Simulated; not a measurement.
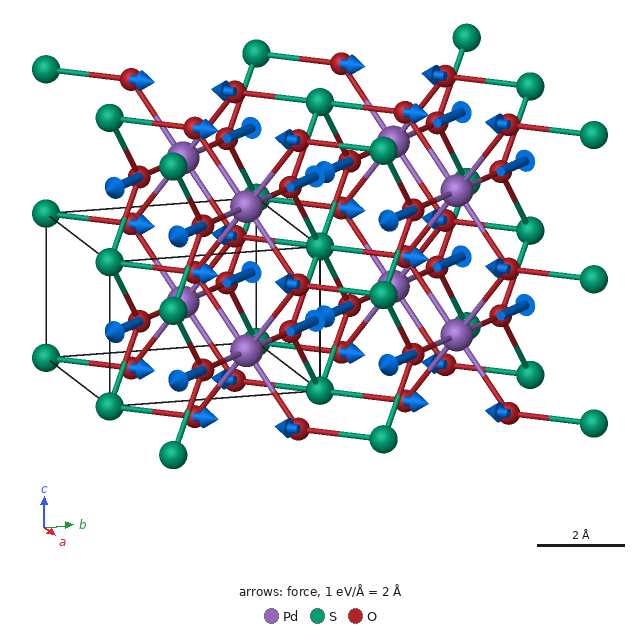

Starting geometry of solid PdSO₄ (built on the AlSbO4-65 type type) with the computed forces as blue arrows. Style: ball-and-stick. Shown: the cell of the calculation, repeated 2 × 2 × 2 with one cell outlined, slightly off an axis.

Theory: DFT, PBEsol, plane waves, PAW.

The input:
```yaml
crystal:
  lattice:
    - [3.59127898, -3.67911073, 0.0]
    - [3.59127898, 3.67911073, 0.0]
    - [0.0, 0.0, 3.44449594]
  atoms:
    - { symbol: Pd, position: [0.5, 0.5, 0.5] }
    - { symbol: S, position: [0.0, 0.0, 0.0] }
    - { symbol: O, position: [0.68922426, 0.68922426, 0.0] }
    - { symbol: O, position: [0.79804821, 0.20195179, 0.5] }
    - { symbol: O, position: [0.20195179, 0.79804821, 0.5] }
    - { symbol: O, position: [0.31077574, 0.31077574, 0.0] }
kpoints:
  mp_grid: { grid: [4, 4, 6] }
hamiltonian:
  xc: pbesol
scf:
  occupations: { method: fermi_dirac, width: 0.03 }
relax:
  f_tol: 0.01
  cell: {}
  max_steps: 120
output:
  write_density: true
  write_potential: true
  elf: true
  volumetric_format: npy
```

Run as
```bash
dft run input.yaml --threads 2 --pin off --max-ram 2211MiB --backend cpu --events-out ev --progress --plain --runs-dir out
```

**Is this structure relaxed? If not, where do the atoms go?**

It isn't relaxed: the largest force vector, on O atoms, is 0.84 eV/Å. The final displacements have little in common with the starting forces (cosine between the two patterns 0.25). The largest moves relative to the cell, 0.19 Å, are those of O3 and O6. O3 goes along [1 1 0]. Pd and S stay in place. The drawn cell changes as follows: a = b 5.141 → 4.401 Å (−14.4 %), c 3.444 → 3.096 Å (−10.1 %), γ 91.4° → 92.1°; the volume changes by −34.2 %. Among the contacts that change: S2–O3 2.232 → 1.709 Å, S2–O4 2.275 → 1.927 Å, Pd1–O4 2.193 → 2.020 Å, Pd1–O3 2.194 → 2.051 Å. Bond angles that change, for instance: O3–Pd1–O6 76.6° → 82.0°, O3–Pd1–O3 103.4° → 98.0°, Pd1–O3–Pd1 103.4° → 98.0°. The space group stays Cmmm (No. 65). Over 10 accepted moves (12 points after the start) the energy falls by 793 meV per atom. Largest force component: 0.84 eV/Å at the start, 0.00024 eV/Å at the end. Pressure: −30.69 GPa at the start and −0.03 GPa at the end. At 2 points the geometry stayed and the basis and grid were re-selected for the new cell (energy shift of 4.7 meV per atom at most each time). Cost: 30 s on 2 threads of Intel(R) Xeon(R) Platinum 8375C CPU @ 2.90GHz (Ice Lake), with other jobs on the host, peak memory 0.47 GiB.
